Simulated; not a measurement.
# Run report: Ni, geometry relaxation (part 3 of 3)

Ni (P6₃/mmc, 2 atoms in the cell); DFT, PBE, PAW with the program's default frozen-core files, scalar-relativistic, spin-polarised; cutoff 420 eV, 22×22×12 k-mesh, Fermi–Dirac smearing of 0.08 eV, collinear spins. The structure was built on a prototype by a generator; it need not be a known phase. Its volume is 0.49 times that of the source entry. It belongs to a series of runs on one base structure; here: hcp relaxed under pressure, PAW files.

Geometry of the input (Å; fractional positions):
```
1.9717  0.0000  0.0000
-0.9858  1.7075  0.0000
0.0000  0.0000  3.1941
Ni 0.3333  0.6667  0.2500
Ni 0.6667  0.3333  0.7500
```

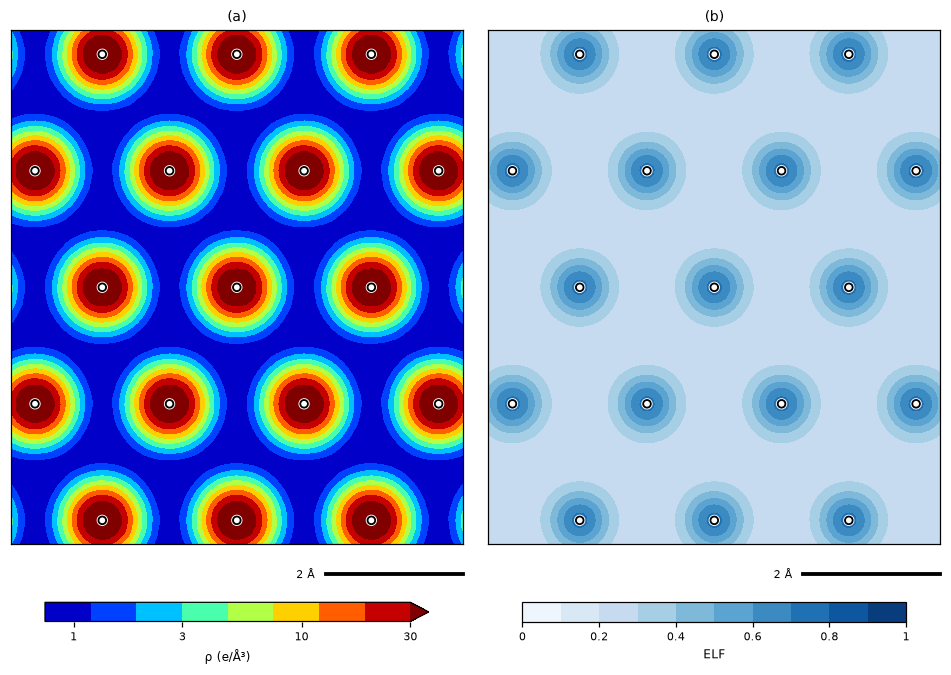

**Figure 1.** (a) valence charge density (pseudo); (b) ELF on the (001) plane of the conventional cell. Circles mark the nuclei in the plane (Ni). Atoms in the plane: Ni. Ni–Ni (1.96 Å): the density is about 0.92 e/Å³ at the midpoint; the ELF is about 0.25 at the midpoint (no localised pair between them). Away from the nuclei the density in this plane falls to 0.75 e/Å³ at its lowest. The strong features right at Ni lie inside the PAW spheres (semicore, d or f shells) and say nothing about bonding. The plotted fields are those of the smooth pseudo-waves, so they aren't physical inside the PAW spheres.

Time and hardware: the run behind this (2 atoms in its input) took 89 s of wall time on 2 threads of Arm Neoverse V1, with a peak memory of 0.47 GiB. Launch command: `dft run input.yaml --threads 2 --pin off --max-ram 7168MiB --backend cpu --events-out ev --progress --plain --runs-dir out`. The host was shared, and the program was a development build.
